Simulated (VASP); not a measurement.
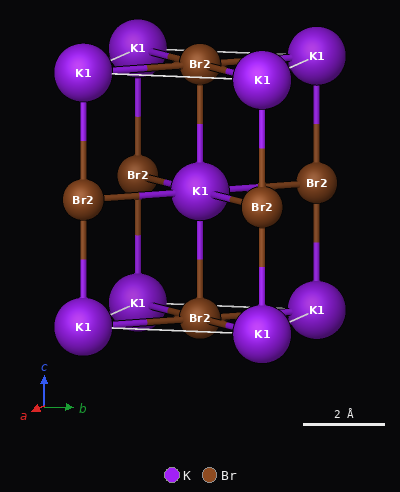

Fig. 1: The structure (ball-and-stick view of the cell 2 times as large as that of the calculation, set on its symmetry axes, seen slightly off an axis; atoms are numbered from 1 in the order of the input). Near neighbours in the crystal (not all of them lie inside the picture): K has 6 Br at 3.20 to 3.30 Å; Br has 6 K at 3.20 to 3.30 Å.

# KBr: a changed input and its effect

System: KBr (I4/mmm, 2 atoms in the cell).
Method of run 1: DFT, plane waves, PAW, settings varied from a PBE run (VASP 6.6.1).

The structure was built on a prototype by a generator. The geometry comes from this level: r2SCAN (a point of a series of strains). 

**INCAR, run 1**
```
ENCUT = 520.000000
SIGMA = 0.020000
EDIFF = 1.00e-07
GGA = PE
IBRION = -1
ISIF = 2
ISMEAR = -1
NBANDS = 15
NELM = 120
NSW = 0
LASPH = .TRUE.
LCHARG = .FALSE.
LWAVE = .FALSE.
LREAL = .FALSE.
PREC = High
```

**KPOINTS, run 1**
```
KPOINTS created by Atomic Simulation Environment
0
Gamma
6 6 6
0 0 0
```

**POSCAR, run 1**
```
K  Br
 1.0000000000000000
     0.0000000000000000    3.3022478146999998    3.3022478146999998
     3.2031803803000001    0.0000000000000000    3.3022478146999998
     3.2031803803000001    3.3022478146999998    0.0000000000000000
 K   Br
   1   1
Cartesian
  0.0000000000000000  0.0000000000000000  0.0000000000000000
  3.2031803803000001  3.3022478146999994  3.3022478146999994
```

Launched with:
```bash
mpirun -np 1 vasp_std
```

Hardware: 1 CPU thread, shared host.

**OSZICAR and lines of OUTCAR (run 1)**
```
N       E                     dE             d eps       ncg     rms          rms(c)
DAV:   1     0.995260698840E+02    0.99526E+02   -0.68791E+03   900   0.942E+02
DAV:   2    -0.303615644192E+00   -0.99830E+02   -0.92074E+02  1146   0.230E+02
DAV:   3    -0.613309708156E+01   -0.58295E+01   -0.57967E+01  1251   0.490E+01
DAV:   4    -0.636246467430E+01   -0.22937E+00   -0.22933E+00  1368   0.836E+00
DAV:   5    -0.636442177779E+01   -0.19571E-02   -0.19571E-02  1293   0.831E-01    0.330E+00
DAV:   6    -0.619774457233E+01    0.16668E+00   -0.21120E-01  1124   0.224E+00    0.241E+00
DAV:   7    -0.618729465844E+01    0.10450E-01   -0.10683E-01  1222   0.178E+00    0.106E+00
DAV:   8    -0.619579463169E+01   -0.85000E-02   -0.11470E-02  1012   0.789E-01    0.115E-01
DAV:   9    -0.619656637592E+01   -0.77174E-03   -0.75514E-04  1201   0.170E-01    0.766E-02
DAV:  10    -0.619684778062E+01   -0.28140E-03   -0.27514E-04   935   0.959E-02    0.111E-02
DAV:  11    -0.619686625718E+01   -0.18477E-04   -0.26663E-05  1119   0.306E-02    0.633E-03
DAV:  12    -0.619686776566E+01   -0.15085E-05   -0.37673E-06   991   0.130E-02    0.145E-03
DAV:  13    -0.619686784809E+01   -0.82436E-07   -0.10941E-07  1114   0.187E-03
   1 F= -.61968678E+01 E0= -.61968678E+01  d E =-.914035E-13
[... from OUTCAR:]
   NELECT =      16.0000    total number of electrons
 E-fermi :  -1.1042
  free  energy   TOTEN  =        -6.1968678481 eV
  energy  without entropy=       -6.1968678481  energy(sigma->0) =       -6.19686785
```

For run 2 the input was changed thus:
```diff
+PREC = Accurate
-NELM = 120
-PREC = High
+NELECT = 15.98
+ADDGRID = .TRUE.
+NELM = 72
```

How does run 2 compare with run 1?

The total energies belong to different systems, so their difference says nothing on which is more stable or more accurate. The pressure goes from 1.32 to 1.13 GPa. A charged cell is computed with a uniform neutralising background, so its energy and pressure depend on the cell and aren't those of a real crystal. The number of SCF iterations is the same.

**OSZICAR and lines of OUTCAR (run 2)**
```
N       E                     dE             d eps       ncg     rms          rms(c)
DAV:   1     0.993656841106E+02    0.99366E+02   -0.63879E+03   900   0.875E+02
DAV:   2    -0.273097554790E+00   -0.99639E+02   -0.91984E+02  1146   0.230E+02
DAV:   3    -0.608294576021E+01   -0.58098E+01   -0.57762E+01  1251   0.489E+01
DAV:   4    -0.631217165165E+01   -0.22923E+00   -0.22918E+00  1368   0.835E+00
DAV:   5    -0.631412853379E+01   -0.19569E-02   -0.19569E-02  1293   0.831E-01    0.327E+00
DAV:   6    -0.616493218642E+01    0.14920E+00   -0.19295E-01  1124   0.217E+00    0.238E+00
DAV:   7    -0.615547092660E+01    0.94613E-02   -0.10525E-01  1222   0.176E+00    0.102E+00
DAV:   8    -0.616354083110E+01   -0.80699E-02   -0.11039E-02   991   0.773E-01    0.108E-01
DAV:   9    -0.616429411842E+01   -0.75329E-03   -0.78435E-04  1229   0.176E-01    0.785E-02
DAV:  10    -0.616457221955E+01   -0.27810E-03   -0.27481E-04   921   0.964E-02    0.115E-02
DAV:  11    -0.616459149431E+01   -0.19275E-04   -0.29237E-05  1119   0.326E-02    0.621E-03
DAV:  12    -0.616459292786E+01   -0.14335E-05   -0.31117E-06   998   0.121E-02    0.124E-03
DAV:  13    -0.616459298912E+01   -0.61256E-07   -0.19671E-07  1215   0.252E-03
   1 F= -.61645930E+01 E0= -.61642123E+01  d E =-.761342E-03
[... from OUTCAR:]
   NELECT =      15.9800    total number of electrons
 E-fermi :  -1.6511
  free  energy   TOTEN  =        -6.1645929891 eV
  energy  without entropy=       -6.1638316470  energy(sigma->0) =       -6.16421232
```

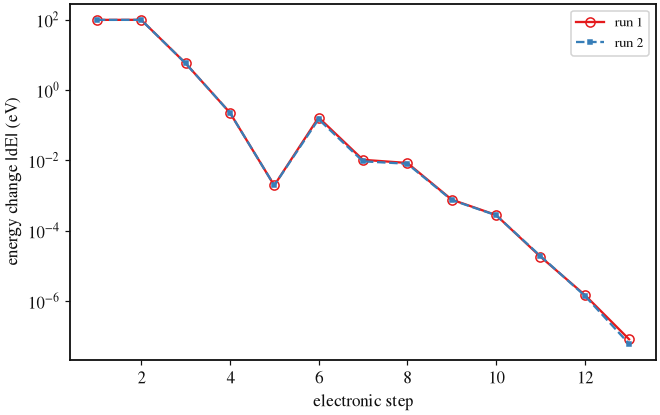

Fig. 2: Convergence of the two runs: energy change |dE| against the electronic step. Run 1 takes 13 steps in all, and run 2 takes 13.

**The two runs side by side**

```csv
quantity,run 1,run 2
outcome,converged,converged
free energy per atom (eV),−3.0984,−3.0823
gap on the mesh (eV),4.50,–
pressure (GPa),1.32,1.13
largest force (eV/Å),0.000,0.000
SCF iterations,13,13
irreducible k-points,30,30
```

For run 2: These settings are looser than, or depart from, a standard set-up, so the numbers are not reference values for this system.

Of two timed runs behind this (inputs of 2 atoms), the shorter took 30 s of wall time and the longer 45 s, on one MPI rank of Intel Xeon Platinum 8488C. The machines were shared with other jobs.
